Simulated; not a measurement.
## Band-structure calculation, with input and output: Ga₂N

- system: Ga₂N (3 atoms in the cell)
- method: DFT PBE, scalar-relativistic, plane waves, PAW, no spin polarisation

The structure was made by a generator, so it may or may not be a known phase. Figures and captions count atoms from 1; the log counts them from 0 in places.

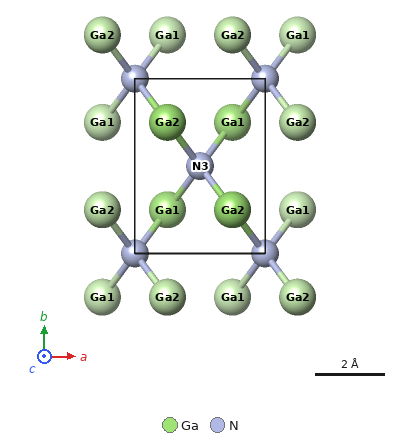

**Figure 1.** The input geometry (ball-and-stick view of the cell 2 times as large as that of the calculation, set on its symmetry axes, along the c axis; neighbours outside the cell are drawn fainter; atoms are numbered from 1 in the order of the input). Near neighbours in the crystal (not all of them lie inside the picture): Ga has 2 N at 2.01 Å; N has 4 Ga at 2.01 Å.

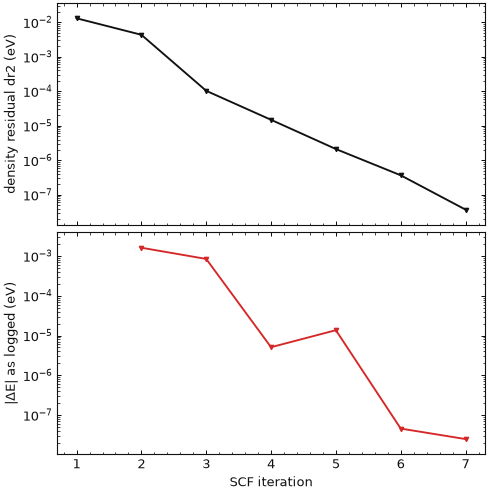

**Figure 2.** Convergence of the self-consistent field: density residual dr2 and size of the energy change against the SCF iteration. The residual falls at every step.

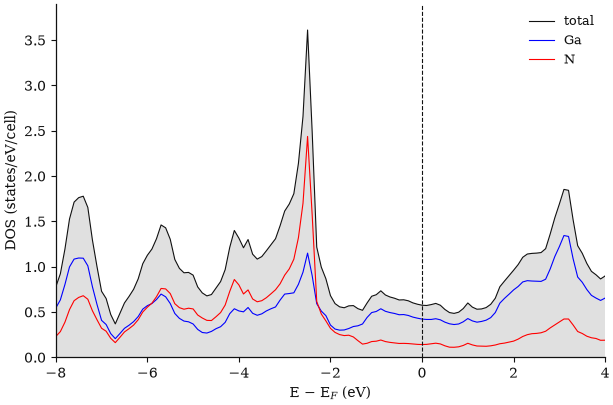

**Figure 3.** Density of states (projected on Löwdin-orthogonalised atomic shells), with energies from the Fermi level. There are states at the Fermi level: a metal at this level of theory.

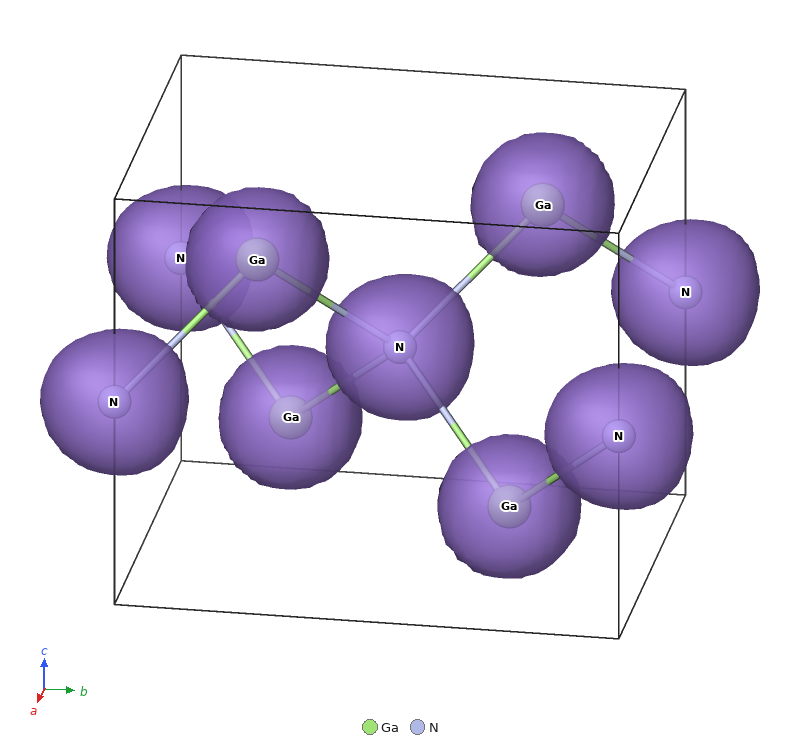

**Figure 4.** Isosurface of the valence charge density (pseudo) at 1 e/Å³ (purple), seen at an oblique angle. Sticks mark near contacts. The outline is the cell set on symmetry axes. At this value the density breaks into separate islands; it holds about 70 % of the electrons treated as valence (semicore included). It is pinched off along the Ga–N (2.01 Å) contacts. On the grid the lowest density along these lines, outside the cores, is 0.64 e/Å³ (Ga–N, 2.01 Å). The fields are those of the smooth PAW valence density.

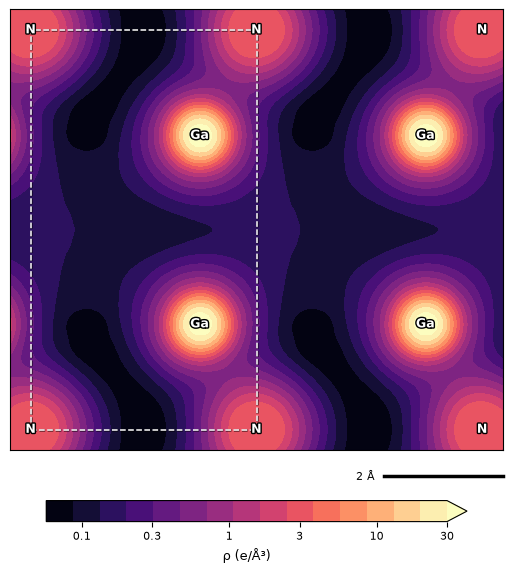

**Figure 5.** Valence electron density on the (011̄) plane of the conventional cell. The plane passes through Ga and N nuclei. Ga–N (2.01 Å): ρ is about 0.65 e/Å³ halfway. Away from the nuclei the density in this plane falls to 0.06 e/Å³ at its lowest.

These pictures come from the run below.

Input file
```yaml
crystal:
  lattice:
    - [1.8923647364, -2.54221054, 0.0]
    - [1.8923647364, 2.54221054, 0.0]
    - [0.0, 0.0, 4.3587105648]
  atoms:
    - { symbol: Ga, position: [0.0, 0.5, 0.2168940739] }
    - { symbol: Ga, position: [0.5, 0.0, 0.7831059261] }
    - { symbol: "N", position: [0.0, 0.0, 0.5] }
basis:
  ecutwfc: 420
kpoints:
  mp_grid: { grid: [16, 16, 10] }
  band_path:
    path:
      - [[0.0, 0.0, 0.0], [-0.5, 0.5, 0.0], [-0.38852453, 0.61147547, 0.0]]
      - [[0.38852453, 0.38852453, 0.0], [0.0, 0.0, 0.0], [0.0, 0.0, 0.5], [0.38852453, 0.38852453, 0.5]]
      - [[-0.38852453, 0.61147547, 0.5], [-0.5, 0.5, 0.5], [-0.5, 0.5, 0.0]]
      - [[0.0, 0.0, 0.0], [0.0, 0.5, 0.0], [0.0, 0.5, 0.5], [0.0, 0.0, 0.5], [-0.5, 0.5, 0.5]]
    npoints: 14
hamiltonian:
  xc: pbe
scf:
  occupations: { method: gaussian, width: 0.1 }
  n_extra_bands: 7
output:
  forces: true
  stress: true
  eigenvalues: true
  populations: true
  dos: { projected: true, de: 0.02, nscf_kmesh: { grid: [20, 20, 12] } }
  bader: true
  write_density: true
  write_potential: true
  elf: true
  volumetric_format: npy
```

Launch command:
```bash
dft run input.yaml --threads 1 --pin off --max-ram 2560MiB --backend cpu --events-out ev --progress --plain --runs-dir out
```

What the program printed
```
scf.n_extra_bands = 7 over 16 filled bands (N_el = 31.0): the run solves 23 bands
Engine: dft, aarch64-unknown-linux-gnu
Pseudopotentials: kind: paw
Pseudopotential: Ga, paw, valence charge 13, recommended cutoff 420 eV (normal), Ga.paw
Pseudopotential: N, paw, valence charge 5, recommended cutoff 420 eV (normal), N.paw
Functional definition: PBE
  parameter kappa = 0.804
  parameter beta = 0.06672455060314922
  exchange = pbe_x(kappa = kappa, mu = beta*pi^2/3)
  correlation = pbe_c(beta = beta)
Crystal: 3 atoms, lattice volume = 41.938 Å³
Basis set: ecut = 420 eV, 821 PW (Γ), exchange–correlation on 48×48×60 points (8 copies of the dense FFT grid, shifted against one another)
Bands: 23, of which v1, the nominal top of the filled ones, is band 16 counted from 1 (15 counted from 0)
Symmetry: 4 space group operations
Space group: C222 (ITA 21), of the structure as read, at distance tolerance 3.5e-5 Å
k-points: 438 of 2560 (time reversal used)
Non-local potential: Ga, projectors of the file, l = 0: 2, l = 1: 2, l = 2: 3, l = 3: 1
Non-local potential: N, projectors of the file, l = 0: 2, l = 1: 2, l = 2: 1
PAW form: soft (Blöchl's): semilocal exchange-correlation on the pseudo side does not see the compensation charge
PAW one-centre angular grid: Ga, 590 points (default); XC on 64 Gauss nodes
PAW one-centre angular grid: N, 110 points (default); XC on 64 Gauss nodes
Initial density: superposition of atomic densities (neutral atoms: chi_scale 0, normalization atom), corrected by the library's trained network
Initial wavefunctions: pseudopotential atomic-orbital guess
Functional: x = pbe(κ = 0.804, μ = 0.2195149727645171), c = pbe(β = 0.06672455060314922)
SCF iter   1: F=—  HF=-7949.953190 eV  |F-HF|=—  |Δ(HF+E_count)|=         —  Δρ=5.45e-3  dr2=1.30e-2  ethr=1.77e-3  ⟨swp⟩=5.0  Hψ=42123  notcnv=0  defer=180
preconditioner: auto → Kerker (q_TF=auto, 2.594 Å⁻¹)  [metal: Δε(μ)=0.027 eV  Ē_g=18.985 eV  σ=0.100 eV  W_gap=0.15  n_scr=16 (ndim 8)  ℏωp=31.9 eV  f_vac=0.000  D(μ)=0.61/eV (n_scr^D=2)]
SCF iter   2: F=—  HF=-7949.951577 eV  |F-HF|=—  |Δ(HF+E_count)|=   1.61e-3  Δρ=2.92e-3  dr2=4.32e-3  ethr=4.20e-5  ⟨swp⟩=1.2  Hψ=13665  notcnv=0  defer=223
SCF iter   3: F=—  HF=-7949.950737 eV  |F-HF|=—  |Δ(HF+E_count)|=   8.41e-4  Δρ=4.94e-4  dr2=1.03e-4  ethr=1.39e-5  ⟨swp⟩=2.0  Hψ=10263  notcnv=0  defer=223
SCF iter   4: F=—  HF=-7949.950732 eV  |F-HF|=—  |Δ(HF+E_count)|=   5.08e-6  Δρ=2.28e-4  dr2=1.49e-5  ethr=3.33e-7  ⟨swp⟩=2.0  Hψ=15903  notcnv=0  defer=223
SCF iter   5: F=—  HF=-7949.950718 eV  |F-HF|=—  |Δ(HF+E_count)|=   1.36e-5  Δρ=7.55e-5  dr2=2.12e-6  ethr=4.80e-8  ⟨swp⟩=2.0  Hψ=15717  notcnv=0  defer=223
SCF iter   6: F=—  HF=-7949.950718 eV  |F-HF|=—  |Δ(HF+E_count)|=   4.57e-8  Δρ=2.59e-5  dr2=3.68e-7  ethr=6.84e-9  ⟨swp⟩=2.9  Hψ=16418  notcnv=0  defer=223
SCF iter   7: F=-7949.950718 eV  HF=-7949.950718 eV  |F-HF|=1.45e-8  |Δ(HF+E_count)|=   2.49e-8  Δρ=6.73e-6  dr2=3.73e-8  ethr=3.23e-10  ⟨swp⟩=10.5  Hψ=64046  notcnv=0
SCF 1 converged in 7 iterations: F = -7949.950718 eV  dr2 = 3.73e-8
  greatest PAW one-centre occupation: 0.995 electrons in one spin orbital (limit 2), on the Ga atom at site 1 (counted from 0), in its partial waves of l = 2
NSCF: frozen V_eff on 158 k-points
NSCF: frozen V_eff on 777 k-points
SCF converged after 7 iterations
Free energy (F): -7949.950718 eV
Harris-Foulkes:  -7949.950718 eV  (|F-HF|=1.45e-8)
Internal energy: -7949.947373 eV  (E = F + TS)
E sigma→0 (E₀):  -7949.949045 eV
Entropy (-TS):   -0.003345 eV (-1.115 meV/atom)
Fermi energy:    10.444510 eV
--- Per-component energies (eV) ---
  E_band       = -44.642727
  E_kinetic    = 359.609023
  E_local      = -3720.157610  (includes V_loc(G=0)·N_el)
  E_nonlocal   = 896.541483
  E_hartree    = 1726.880901
  E_xc         = -197.446459
  E_vxc        = -191.338258  (∫ρ·V_xc dr)
  E_paw        = -4105.700048  (= ΣΔE_a)
  E_vpaw       = -843.059121  (= ΣTr[D̂ρ^β])
  E_aug_tail   = -0.000085  (compensation charges beyond the density's cutoff)
  E_ewald      = -2909.674578
  E_smearing   = -0.003345  (= −TS)
  E_closure    = 0.000000  (closes the sum)
  Σ components = -7949.950718   (vs F -7949.950718, Δ=0.00e0)
--- Forces (eV/Å), atoms counted from 1 ---
  atom   1  Ga     0.00000000     0.00000000    -0.00329996
  atom   2  Ga     0.00000000    -0.00000000     0.00329996
  atom   3  N     -0.00000000     0.00000000     0.00000000
  max |Σ_I F_I| component: 5.55e-17 eV/Å
--- Stress (GPa, compression-positive) ---
       -0.009049      -0.000000      -0.000000
       -0.000000      -0.022451      -0.000000
       -0.000000      -0.000000       0.012200
  P = ⅓ Tr σ = -0.0064 GPa (-0.064 kbar)
--- Band table (eV; the first three rows and the last of 438) ---
  k-point 0: bands = ["-6.2124", "-4.7009", "-4.5922", "-4.5396", "-4.5169", "-4.4438", "-4.4154", "-4.3514", "-4.3194", "-4.2340", "-4.1965", "3.1059", "4.3167", "7.6757", "7.9736", "12.8716", "14.7074", "16.0736", "18.1963", "19.3928", "20.9200", "20.9366", "21.2946"]
  k-point 1: bands = ["-6.1915", "-4.6912", "-4.5874", "-4.5541", "-4.5135", "-4.4440", "-4.4164", "-4.3559", "-4.3121", "-4.2229", "-4.2083", "2.5194", "4.9986", "7.7014", "7.9886", "12.6467", "14.8958", "16.0244", "18.2636", "19.0634", "20.4764", "21.2656", "21.4387"]
  k-point 2: bands = ["-6.1351", "-4.6630", "-4.5942", "-4.5657", "-4.5057", "-4.4446", "-4.4191", "-4.3643", "-4.3120", "-4.2414", "-4.1817", "1.6999", "6.1040", "7.7706", "8.0285", "12.0964", "15.3607", "15.8903", "18.4083", "18.4774", "20.3360", "20.5551", "21.7817"]
  k-point 437: bands = ["-5.7294", "-4.5975", "-4.5611", "-4.5508", "-4.5391", "-4.4348", "-4.4201", "-4.3803", "-4.2880", "-4.2753", "-2.2606", "3.2382", "4.9656", "5.2793", "7.4166", "10.2097", "11.3939", "12.7467", "15.2576", "17.7845", "19.6239", "20.7163", "23.4213"]
--- Löwdin populations: 3 sites ---
  site symbol       q [e]
     0     Ga     12.6407
     1     Ga     12.6407
     2      N      5.6631
  spilling = 0.001791 (of n_electrons = 31.000000)
--- Bader charges: 3 sites ---
  site symbol  charge [e]  shift [e]
     0     Ga      0.7336     0.0042
     1     Ga      0.7337     0.0042
     2      N     -1.4673     0.0085
  estimated error of the sums over rays = 4.9e-4 e
```

File populations.tsv
```
# site	symbol	l	j	q
# orbitals = lowdin
# n_electrons = 31.000000
# spilling = 0.001791
0	Ga	0_4S	-	1.049594
0	Ga	1_4P	-	1.609810
0	Ga	2_3D	-	9.981275
1	Ga	0_4S	-	1.049594
1	Ga	1_4P	-	1.609810
1	Ga	2_3D	-	9.981275
2	N	0_2S	-	1.490138
2	N	1_2P	-	4.172967
```

Summary

```tsv
quantity	value
outcome	converged
space group (tolerance 0.01 Å)	C222 (21)
electrons treated	31
free energy	−7949.9507 eV
Fermi energy	10.445 eV
gap on the k-point mesh	none (metallic)
pressure	−0.01 GPa
largest force (length of the vector)	0.003 eV/Å
hardware	1 thread of Arm Neoverse V1, 24 GiB of memory available, shared host
wall time	2.3 min
peak memory	0.71 GiB
```

Remarks

The cell holds an odd number of electrons but the run has no spin polarisation.
